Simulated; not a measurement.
Consider Cr.

The calculation's input:

```
crystal:
  lattice:
    - [0.0, 2.4688277804, 2.4688277804]
    - [2.4688277804, 0.0, 2.4688277804]
    - [2.4688277804, 2.4688277804, 0.0]
  atoms:
    - { symbol: Cr, position: [0.125, 0.125, 0.125], spin: -1.233 }
    - { symbol: Cr, position: [0.875, 0.875, 0.875], spin: 1.233 }
hamiltonian:
  xc: lda
  pseudopotentials:
    kind: paw
    paw:
      Cr: "pseudopotentials/Cr.paw"
basis:
  ecutwfc: 420
  fft_grid_basis: typed
kpoints:
  mp_grid: { grid: [12, 12, 12], shift: [0, 0, 0] }
magnetization:
  spin_polarized: true
scf:
  occupations: { method: fermi_dirac, width: 0.05 }
  lower_state_search: "off"
output:
  stress: true
  write_density: true
  write_potential: true
  elf: true
  volumetric_format: npy
```

Below, planes, directions and counts refer to the cell of the magnetic structure (a = 4.94 Å, b = 4.94 Å, c = 4.94 Å, α = 90.00°, β = 90.00°, γ = 90.00°).

Space group Fd-3m (the run itself found F-43m); set up as Cr, diamond; a generated structure, not necessarily the stable one; a base cell at its own volume; computed pressure about 4 GPa in this cell; spin-polarised.

All numbers below come from DFT, LDA (PW92), plane waves (420 eV) with PAW, scalar-relativistic.

Q: Predict the valence pseudo-density, electron localisation function and spin density between the atoms.

A: Cr–Cr (2.14 Å): ρ is about 0.68 e/Å³ halfway; the ELF is about 0.25 at the midpoint (no localised pair shows between them).
The largest spin moments sit on Cr: +1.2 μB (×4) and −1.2 μB (×4) in one cell of 8 atoms: antiferromagnetic in this solution, which needn't be the ground state, with every nearest magnetic neighbour opposed. The cell of the calculation (2 atoms) carries 0.0 μB of net spin moment.

Q: Does the calculation give a band gap?

A: It is gapless in this calculation (a metal or semimetal).

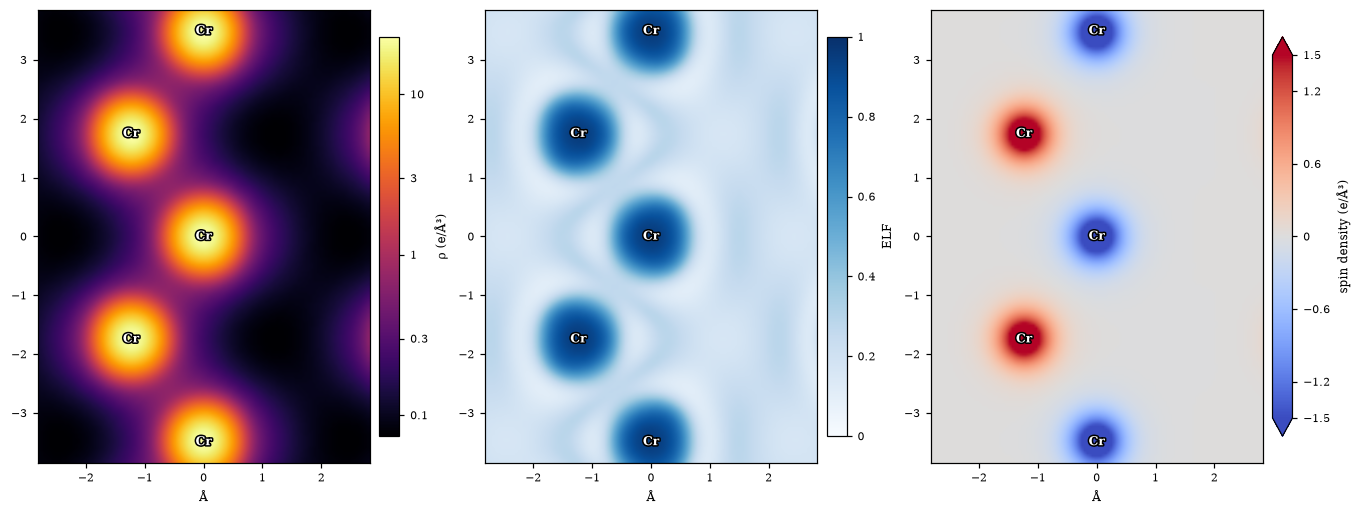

Computed valence pseudo-density, electron localisation function and spin density on the (110) plane of the cell of the magnetic structure, in this order. 

The density is the valence pseudo-density of a PAW calculation; it isn't the true density close to the nuclei.

Run time: the run behind this (2 atoms in its input) took 6.7 s of wall time on 2 threads (processor not recorded). The program was a development build.
